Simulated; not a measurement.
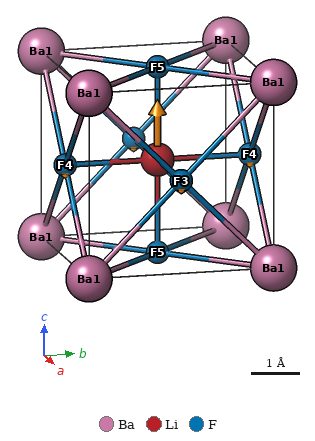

One vibrational mode of crystalline BaLiF$_{3}$ (a generated structure) at the zone centre. The orange arrows are the displacements of the atoms (eigenvector over the root of the mass), of arbitrary overall length and sign. Style: ball-and-stick. Shown: the cell of the calculation, slightly off an axis.

Computed with an electronic-structure code, DFT PBE, scalar-relativistic, plane waves, PAW. Settings: plane-wave cutoff 420 eV; k-point mesh 6 × 6 × 6; occupations fixed; no spin polarisation.

Frequencies are those without the non-analytic (LO–TO) term.

> Describe the mode and give its frequency.

This is the T₁u mode (triply degenerate; one member of the set is drawn) at 10.4 THz, the highest optical level, infrared-active by symmetry. The Ba atoms hardly move; the Li sublattice moves against the F sublattice, along c; it stretches the shortest F–Li bonds (2.02 Å); the kinetic energy is shared as Li 94 %, F 5 %, Ba 1 %. Its infrared intensity is 16 (D/Å)²/amu for the set.

The PBE phonon run behind this took 4.1 min on one thread of Arm Neoverse V2, with a peak memory of 0.76 GiB. Launch command: `dft run input.yaml --threads 1 --pin off --max-ram 2048MiB --backend cpu --events-out ev --progress --plain --runs-dir out`. The host was shared, so the time is rough. The program was a development build.
